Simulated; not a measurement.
System YbSb (space group R-3m, No. 166); source of the atomic positions: coordinates from a relaxation with the program, DFT, PAW plane waves, pbe+U; the starting structure was generated, so it need not be a known form of this composition.

```cif
data_structure
_symmetry_space_group_name_H-M 'R-3m:H'
_symmetry_Int_Tables_number 166
_cell_length_a 4.1186
_cell_length_b 4.1186
_cell_length_c 12.7871
_cell_angle_alpha 90.000
_cell_angle_beta 90.000
_cell_angle_gamma 120.000
_cell_volume 187.85
loop_
_atom_site_label
_atom_site_type_symbol
_atom_site_symmetry_multiplicity
_atom_site_Wyckoff_symbol
_atom_site_fract_x
_atom_site_fract_y
_atom_site_fract_z
_atom_site_occupancy
Yb1 Yb 3 a 0.00000 0.00000 0.00000 1
Sb1 Sb 3 b 0.33333 0.66667 0.16667 1
```

Bonds are taken as Sb–Yb below 3.6 Å. The graph is simplified in the usual way: terminal and isolated atoms are pruned, two-connected atoms become edges.

What net does this leave?

The result is a uninodal 6-connected, three-periodic net: Yb and Sb are 6-connected nodes. It is the pcu net, known from NaCl, ReO3 and the B-X framework of perovskite. It is a single net, without interpenetration.

| node | links | point symbol | coordination sequence |
| --- | --- | --- | --- |
| Yb and Sb | 6 | 4¹²·6³ | 6 18 38 66 |

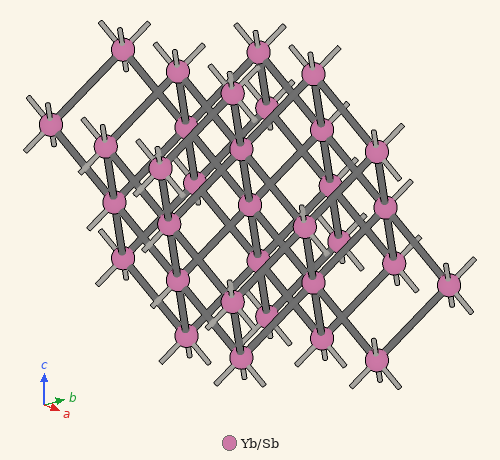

Nodes are coloured by topological kind. Short stubs are edges that leave the cut-out.

Cost: the run behind this (4 atoms in its input) needed 2.8 min on 2 threads of Intel Xeon 6975P-C (Granite Rapids), with a peak memory of 0.93 GiB. Command: `dft run input.yaml --threads 2 --pin off --max-ram 4096MiB --backend cpu --events-out ev --progress --plain --runs-dir out`. The host was shared with other jobs. The program was a development build.
